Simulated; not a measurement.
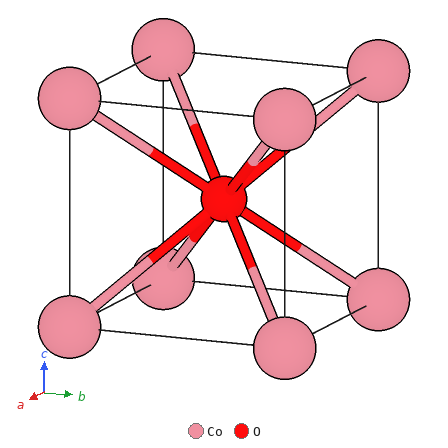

System: CoO, space group Pm-3m (No. 221) (cell built by us, not taken from a database). The picture shows the cell.

The given structure:
```
CELL_PARAMETERS angstrom
2.66125 0.00000 0.00000
0.00000 2.66125 0.00000
0.00000 0.00000 2.66125
ATOMIC_POSITIONS crystal
Co 0.00000 0.00000 0.00000
O 0.50000 0.50000 0.50000
```

Calculation: Heisenberg couplings about the collinear state by the magnetic force theorem, E = - sum over ordered pairs of J e_i.e_j with unit vectors, positive J parallel, temperatures for classical moments in the order of the favoured wave vector, atoms from 1; plane waves, PAW. Level: PBE+U, collinear spin. Hubbard U_eff: Co 3.32 eV. The state reached is ferromagnetic.

- cell charge: 0 e
- exact exchange fraction: 0
- potentials: PAW default
- wave cutoff: 420 eV
- k mesh: 10x10x10
- occupation rule: Fermi–Dirac
- occupation width: 0.05 eV
- coupling k mesh: 8x8x8

Describe the result: the exchange couplings J of atom 1 (Co) to its nearest 5 shells of magnetic neighbours. The cases: 2.66 Å; 3.76 Å; 4.61 Å; 5.32 Å; 5.95 Å.

The nearest shell has J = 1.33 meV, which favours parallel moments; the mean-field ordering temperature is about 440 K. The least value, −6.945 meV, is that of 4.61 Å, and the largest, 1.327 meV, that of 2.66 Å. The partner atom is 1 in every case.

| neighbour shell | exchange coupling J (meV) | number of such neighbours | partner atom |
| --- | --- | --- | --- |
| 2.66 Å | 1.327 | 6 | 1 |
| 3.76 Å | −1.135 | 12 | 1 |
| 4.61 Å | −6.945 | 8 | 1 |
| 5.32 Å | −0.969 | 6 | 1 |
| 5.95 Å | −0.126 | 24 | 1 |

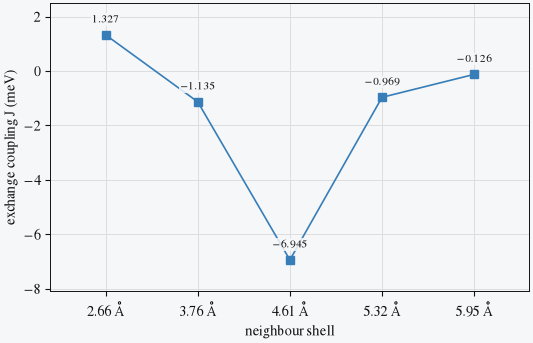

Keep in mind: the couplings favour another order; the state may not be the lowest.

The run behind this (2 atoms in its input) needed 16 s of wall time on one thread of AMD EPYC 9R45 (Zen 5), with a peak memory of 0.85 GiB. Launch command: `dft run input.yaml --threads 1 --pin off --max-ram 2560MiB --backend cpu --events-out ev --progress --plain --runs-dir out`. The host was shared, and the program was a development build.
